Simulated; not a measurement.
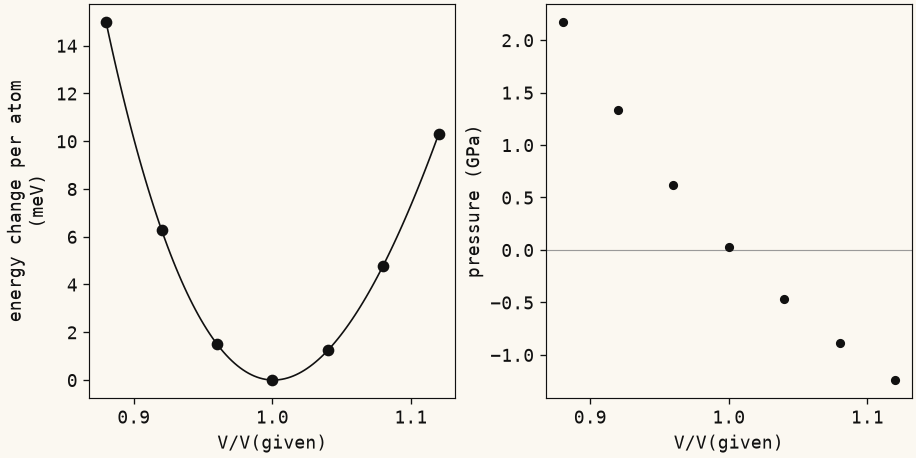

Energy change per atom and pressure against V/V(given) for Li, space group P6/mmm (No. 191).

V(given) is 20.23 Å³/atom.

A third-order Birch–Murnaghan fit gives V0 = 20.24 Å³/atom, B0 = 13.5 GPa and B′ = 3.3. The energy change per atom is 14.98 meV at V/V(given) 0.88 and 10.29 meV at 1.12; the lowest computed point is at V/V(given) 1.00 (0.00 meV). The pressure falls from 2.17 GPa at V/V(given) 0.88 to −1.24 GPa at 1.12, and changes sign near 1.00.

How it was computed, with an electronic-structure code: plane-wave DFT, scalar-relativistic PAW made under PBE with cores redone for the functional, no dispersion; the given relaxed cell is scaled uniformly, energy at zero smearing counts from the unscaled cell, pressure at the given Fermi-Dirac smearing is positive in compression. Level: PBEsol, no spin polarisation.

```csv
setting,value
wave cutoff,420 eV
smearing width,0.1 eV
k mesh,8×8×12
```

Cell as given: a = 4.929 Å, b = 4.929 Å, c = 2.884 Å, α = 90.00°, β = 90.00°, γ = 120.00°; 3 atoms.

Time and hardware: 7 timed runs behind this (PBEsol equation of state; inputs of 3 atoms) needed 0.87 to 1.1 s of wall time each (median 0.95 s), on 2 threads of Arm Neoverse V2. The hosts were shared, so the times are rough. The program was a development build.
